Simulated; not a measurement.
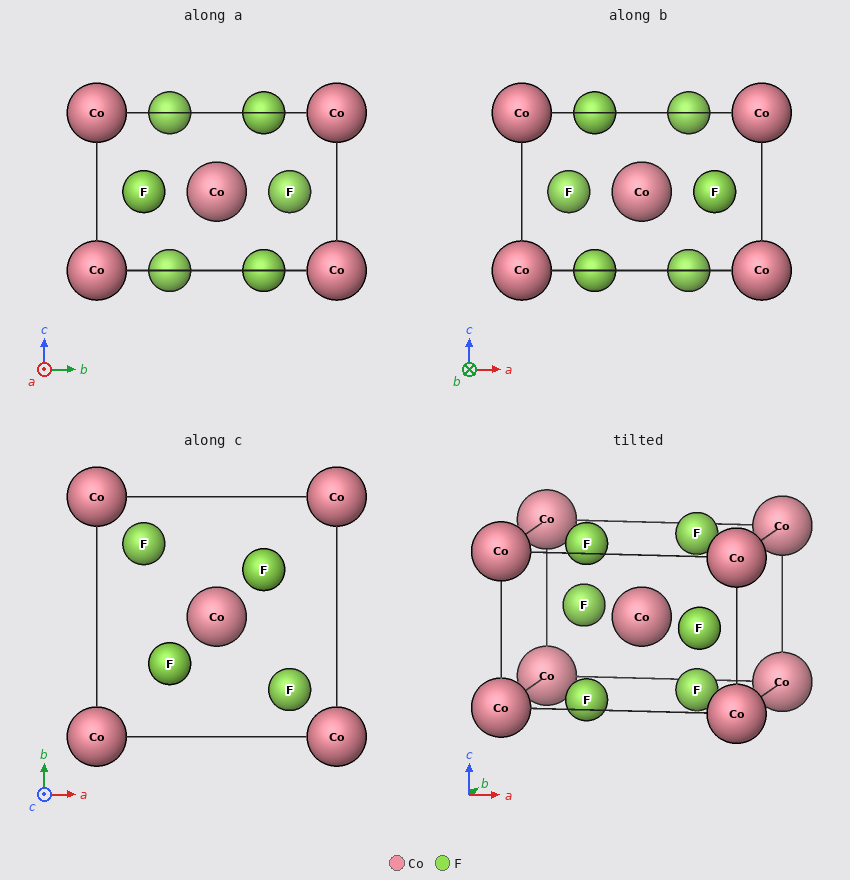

An orthographic spheres-only view of the structure, along the a axis, along the b axis, along the c axis and slightly off an axis. Thin lines show the conventional unit cell, with boundary atoms drawn in all their periodic places.

Lattice parameters: a = 4.9015 Å, b = 4.9015 Å, c = 3.2220 Å, α = 90.000°, β = 90.000°, γ = 90.000°.

Q: Reconstruct the structure as a CIF in P1 with every atom of the cell, with free fractional coordinates to two decimals.

A:
```cif
data_structure
_symmetry_space_group_name_H-M 'P 1'
_symmetry_Int_Tables_number 1
_cell_length_a 4.9015
_cell_length_b 4.9015
_cell_length_c 3.2220
_cell_angle_alpha 90.000
_cell_angle_beta 90.000
_cell_angle_gamma 90.000
_cell_volume 77.41
loop_
_atom_site_label
_atom_site_type_symbol
_atom_site_fract_x
_atom_site_fract_y
_atom_site_fract_z
_atom_site_occupancy
Co1 Co 0.00 0.00 0.00 1
Co2 Co 0.50 0.50 0.50 1
F1 F 0.30 0.30 0.00 1
F2 F 0.70 0.70 0.00 1
F3 F 0.80 0.20 0.50 1
F4 F 0.20 0.80 0.50 1
```

Where the cell comes from: a generated cell, made by putting these elements into a known structure type (the compound may or may not exist in this form). No relaxation was applied. It went into a calculation with the program.

At this level of theory the cell isn't at rest (stretched, at -9 GPa), so its distances can differ from those at equilibrium, the more so the softer the solid.

Run time: the run behind this (6 atoms in its input) needed 74 s of wall time on one thread (processor not recorded). The program was a development build.
